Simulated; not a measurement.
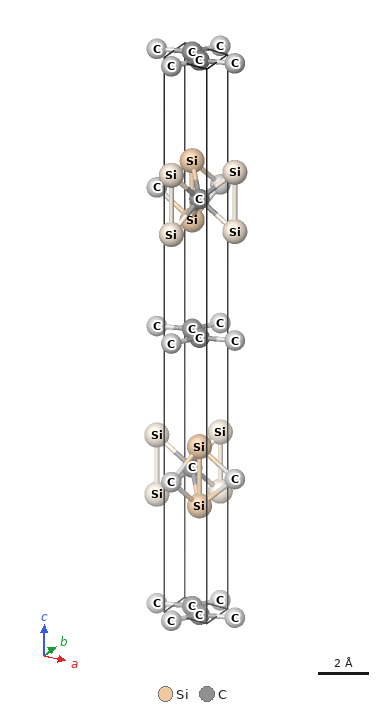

The image is a ball-and-stick drawing of a crystal, viewed slightly off an axis. The parallelepiped is the conventional unit cell. Bonded neighbours in the next cells are drawn too, in fainter colours. Cell: a = 2.63 Å, b = 2.63 Å, c = 23.18 Å, α = 90.00°, β = 90.00°, γ = 120.00°.

The model was built from a structure type filled with these elements by a generator (whether the compound takes this form wasn't checked). Earlier steps of the study, as a rule a relaxation of our own, may have changed the cell and positions, so they can lie some per cent off the listed ones. A calculation with the program used it as input.

**Give a description of the structure.**

The formula is Si₂C₃. It is primitive hexagonal, space group P6_3/mmc (No. 194). It has 10 atoms to the cell (4 Si, 6 C). With the bonds drawn, the coordination numbers are Si 4 and C 3 to 6 (mean 4.0).

Method used: DFT PBE, scalar-relativistic, plane waves, PAW. It ran with E_cut = 420 eV, Brillouin-zone sampling on an 18×18×2 mesh, Gaussian smearing of 0.1 eV, no spin polarisation.

**What does the calculation say: metal or gapped?**

No gap: in this calculation bands cross the Fermi level.

**List the Bader charges.**

Si +1.47 e; C -2.93 to 0.00 e.

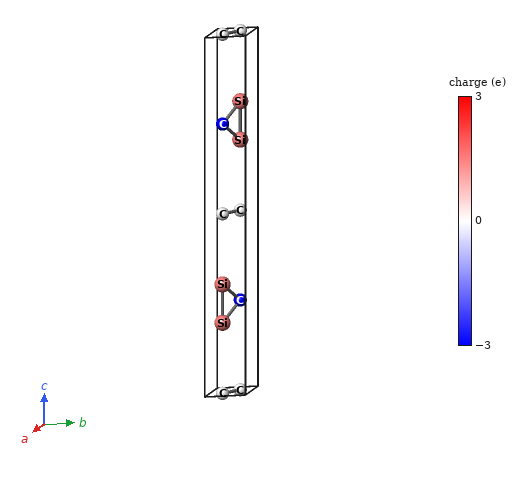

The atoms coloured by those charges. The run's cell of 10 atoms is drawn, so axes and origin can differ from the first picture.

**Does this geometry sit at a stationary point of the energy?**

Yes. All forces vanish to within 0.01 eV/Å. The pressure is 0.0 GPa, close to zero.

Cost: the PBE single point behind this (10 atoms in its input) took 6.9 min (wall time) on one thread of Intel Xeon at 2.5 GHz (Skylake/Cascade Lake), with a peak memory of 0.75 GiB. Command: `dft run input.yaml --threads 1 --pin off --max-ram 2560MiB --backend cpu --events-out ev --progress --plain --runs-dir out`. The host was shared with other jobs. The program was a development build.
